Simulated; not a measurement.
System: ZnCdTe₂, space group P3m1, 4 atoms in the cell.

```
Zn Cd Te
1.0
     4.46148    0.00000    0.00000
    -2.23074    3.86376    0.00000
     0.00000    0.00000    7.39207
Zn Cd Te
1 1 2
Direct
  0.33333 0.66667 0.99888
  0.66667 0.33333 0.50556
  0.33333 0.66667 0.35755
  0.66667 0.33333 0.88801
```

Computed with an electronic-structure code: DFT, r2SCAN, plane waves, PAW, no spin polarisation, 6×6×4 k mesh, 500 eV cutoff.

Predict the main features of the density of states.

There is a gap; over the k points computed it is 1.23 eV (direct among those points). Within the window shown, the tallest peak of the filled states lies 1.6 eV under the valence-band top, at about 4.9 states per eV and cell.

Spin-orbit coupling is left out, which matters for Te.

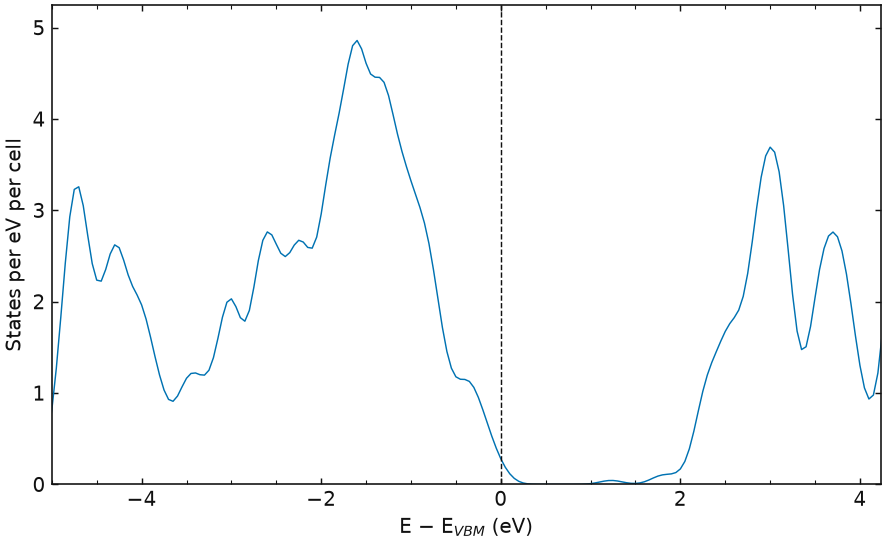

Density of states. Energies are counted from the top of the valence band. The curve is built from the levels of the k mesh with Gaussians 0.3 eV wide, which also blur the band edges.

Cost: the r2SCAN single point behind this (4 atoms in its input) took 16 s on 2 threads of Arm Neoverse V1. The command was `dft run input.yaml --threads 2 --pin off --max-ram 2211MiB --backend cpu --events-out ev --progress --plain --runs-dir out`. The host was shared, so the time is rough. The program was a development build.
